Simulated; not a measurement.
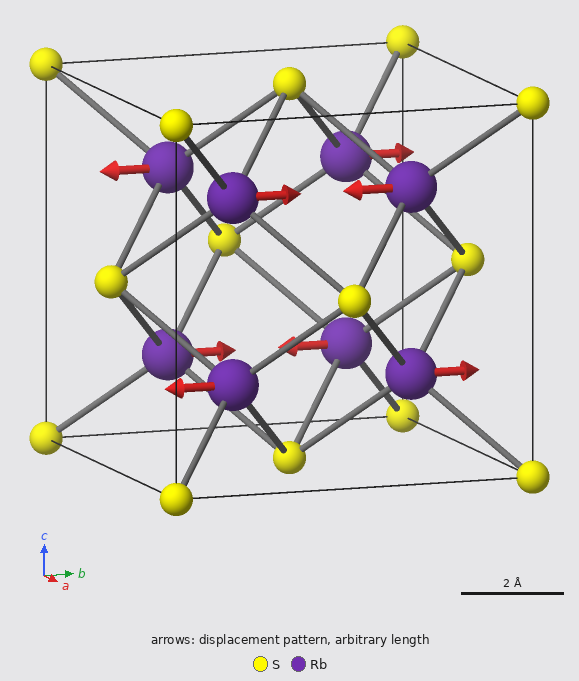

The lowest optical mode of a crystal of Rb₂S (a generated structure) at a fixed volume, space group Fm-3m (No. 225), at the zone centre. Displacements are drawn as red arrows; their common scale and sign are arbitrary. Style: ball-and-stick. Shown: the conventional cell (4 times the calculation's cell), slightly off an axis. Lengths and directions refer to the drawn axes.

All numbers below come from DFT PBEsol, scalar-relativistic, plane waves, PAW. (plane-wave cutoff 420 eV; k-point mesh 6 × 6 × 6; occupations fixed; no spin polarisation)

Frequencies are those without the non-analytic (LO–TO) term.

**Is the structure stable against all modes at this point?**

Yes: this softest mode has a real frequency, and so have all others here. That speaks for this wave vector alone: the rest of the zone wasn't checked in this run. This is the T₂g mode (triply degenerate; one member of the set is drawn) at 90 cm⁻¹, the lowest optical level, Raman-active by symmetry. The S atoms stay at rest; all motion is along b; atoms of one kind move against one another, with no net shift of their sublattice.

Timing: the PBEsol phonon run behind this needed 30 s (wall time) on one thread (processor not recorded). Launch command: `dft run input.yaml --threads 1 --pin off --max-ram 1228MiB --backend cpu --events-out ev --progress --plain --runs-dir out`. The program was a development build.
